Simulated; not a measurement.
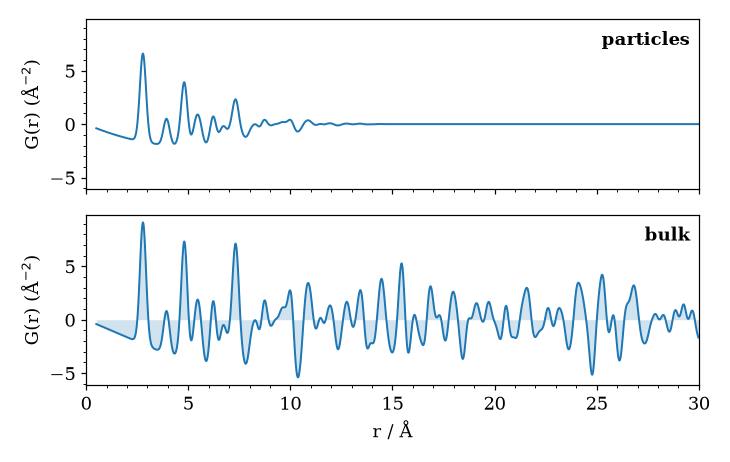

Simulated X-ray pair distribution function, G(r) = R(r)/r − 4πρ₀r, summed over the atomic distances of the structure with each pair weighted by the product of the atomic numbers (X-ray weights at Q = 0); every distance is a Gaussian of σ = 0.15 Å, for spherical particles of Pd with the bulk structure: the bulk G(r) is multiplied by the envelope of a sphere of diameter D, 1 − 3r/2D + r³/2D³, with no surface relaxation. The number density is 0.0651 atoms per Å³. Structure used: the end point of a relaxation with DFT PBE, scalar-relativistic, plane waves, PAW; the starting structure was generated, so it need not be a known form of this composition.

Q: Estimate the particle diameter.

A: About 15 Å (1.5 nm): the signal is half of the bulk amplitude at r ≈ 5.2 Å and vanishes at r = D, fading from view somewhat earlier.

Q: Roughly how many atoms does one particle hold?

A: About 120 (number density 0.0651 Å⁻³ times πD³/6).

Run time: the PBE cell relaxation behind this (9 atoms in its input) needed 4 min of wall time on one thread of Intel Xeon Platinum 8488C (Sapphire Rapids), with a peak memory of 1.1 GiB. The host was shared, so the time is rough. The program was a development build.
